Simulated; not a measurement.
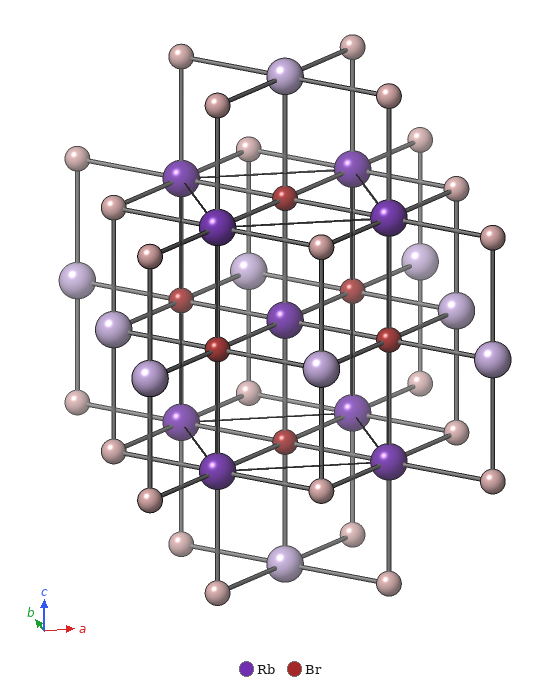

This ball-and-stick model is shown slightly off an axis. Lines trace the edges of the conventional unit cell. The bonded neighbours beyond the faces are included, in fainter colours.

RbBr, space group Immm (No. 71), a = 4.777 Å, b = 5.012 Å, c = 6.922 Å, α = 90.00°, β = 90.00°, γ = 90.00°. Origin of the cell: a structure type filled with these elements by a generator (whether the compound takes this form wasn't checked). The cell was then strained or its atoms displaced on purpose. It went into a calculation with the program.

This one geometry was computed with an electronic-structure code (DFT, plane waves, PAW) at three levels of theory: HSE06, r2SCAN and PBE. It was relaxed with r2SCAN and then strained.

Question: How does the band gap change with the level of theory?

Answer: PBE: a gap of 4.24 eV, direct; r2SCAN: a gap of 4.85 eV, direct; HSE06: a gap of 5.40 eV, direct.

Question: Collect the results in a table.

Answer:
| level | cutoff (eV) | k-mesh of the run's cell | gap (eV) | pressure (GPa) |
| --- | --- | --- | --- | --- |
| HSE06 | 420 | 4×4×4 | 5.40 | 0.3 |
| r2SCAN | 500 | 6×6×6 | 4.85 | 0.0 |
| PBE | 420 | 6×6×6 | 4.24 | 0.5 |

Gaps are taken on the k-mesh, the band path or extra points of each run.

Wall-clock times with 2 atoms in the input: PBE single point, 4 s; r2SCAN single point, 7.6 s; HSE06 single point, 70 s. They ran on 4 threads (processor not recorded). Launch command: `dft run input.yaml --threads 4 --pin off --max-ram 3686MiB --backend cpu --events-out ev --progress --plain --runs-dir out`. This isn't a like-for-like benchmark. The program was a development build.
